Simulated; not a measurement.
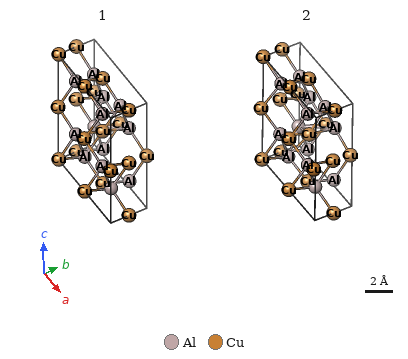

Two geometries of crystalline Al₁₃Cu₈ (a generated structure, set up in P1) (coarse preliminary run), drawn at one scale. One is the start of a relaxation, the other its converged end. The picture is a ball-and-stick view of the cell of the calculation (origin shifted), seen slightly off an axis.

Computed with DFT r2SCAN, scalar-relativistic, plane waves, PAW. (plane-wave cutoff 500 eV; k-point mesh 2 × 2 × 2; occupations gaussian; smearing width 0.1 eV; mesh shifted by (0.5, 0.5, 0.5); no spin polarisation; cell and atoms relaxed; force threshold 0.04 eV/Å; at most 50 steps)

Question: Which of the two is the end point?

Answer: Structure 2 is the relaxed one. Case: 3 of 16 Al atoms taken out at random. After 7 accepted moves (8 points after the start) the energy has fallen by 10.7 meV per atom. The largest force component goes from 0.44 to 0.022 eV/Å. Pressure: −1.61 GPa at the start and −0.02 GPa at the end. The SCF was repeated once at an unchanged geometry on a basis and grid sized afresh for the cell, which shifted the energy by 0.1 meV per atom at most. The atom that moves furthest relative to the cell is a Cu atom (0.28 Å roughly along [2 0 −1]). By element the largest moves are Cu 0.28 Å, Al 0.10 Å. The volume changes by −3.4 %, with a 8.109 → 7.891 Å (−2.7 %), b 8.109 → 7.935 Å (−2.2 %), c 8.109 → 7.942 Å (−2.1 %), α 90.0° → 90.4°, β 120.0° → 118.6°, γ 120.0° → 118.7°. Among the contacts that change: Al–Al 2.900 → 2.753 Å, Al–Al 2.873 → 2.746 Å, Al–Cu 2.528 → 2.404 Å, Al–Al 2.884 → 2.782 Å. Among the angles between lasting bonds that change: Al–Cu–Al 179.8° → 166.0°, Al–Cu–Al 179.9° → 166.8°, Al–Cu–Al 178.5° → 165.5°. The space group, which depends on the tolerance, stays P1 (No. 1). The run took 3.3 min on 4 threads of AMD EPYC 7R43 64-Core Processor (Zen 3) (shared host), peak memory 2 GiB.

Limits of the set-up: the k-point mesh may be coarse for a cell with partly filled bands.
